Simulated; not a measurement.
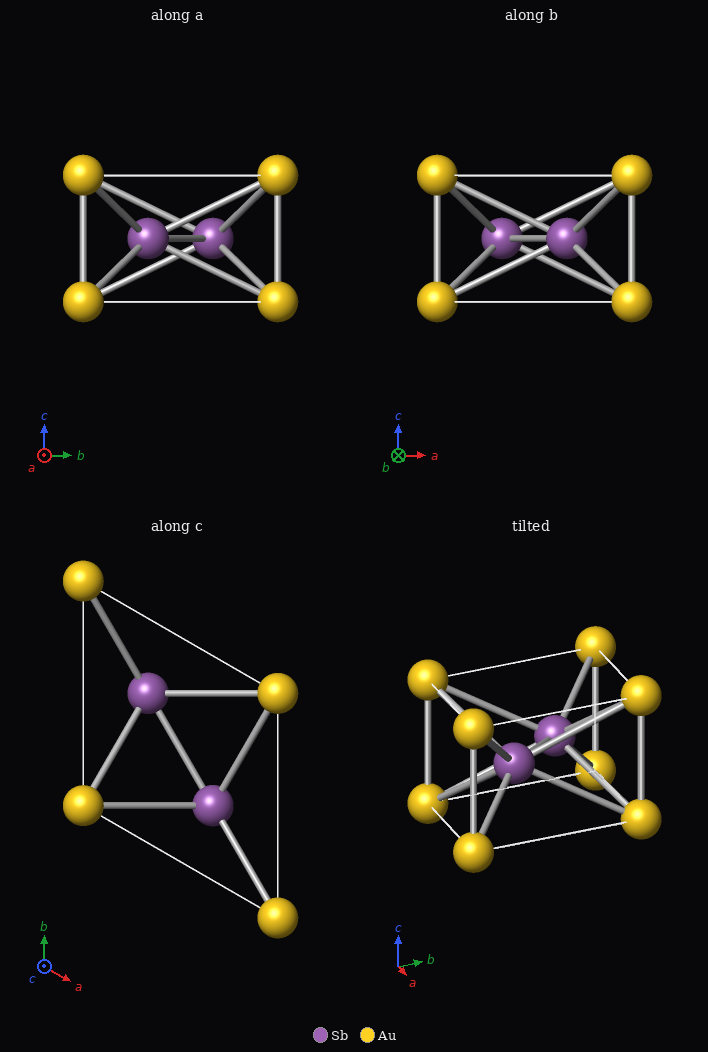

A ball-and-stick picture of a crystal structure, seen along the a axis, along the b axis, along the c axis and slightly off an axis. One conventional unit cell is framed, with atoms on its boundary repeated.

Lattice parameters: a = 5.346 Å, b = 5.346 Å, c = 3.013 Å, α = 90.00°, β = 90.00°, γ = 120.00°. Put a along x and b in the xy plane.

Q: Transcribe the picture into a POSCAR file.

A:
```
Sb Au
1.0
     5.346    0.000    0.000
    -2.673    4.629    0.000
     0.000    0.000    3.013
Sb Au
2 1
Direct
  0.3333 0.6667 0.5000
  0.6667 0.3333 0.5000
  0.0000 0.0000 0.0000
```

Origin of the cell: a structure type filled with these elements by a generator (whether the compound takes this form wasn't checked). Cell shown after relaxation with DFT PBE, scalar-relativistic, plane waves, PAW.

The PBE cell relaxation behind this (3 atoms in its input) needed 1.7 min on one thread of Arm Neoverse V1, with a peak memory of 0.57 GiB. The host was shared, so the time is rough. The program was a development build.
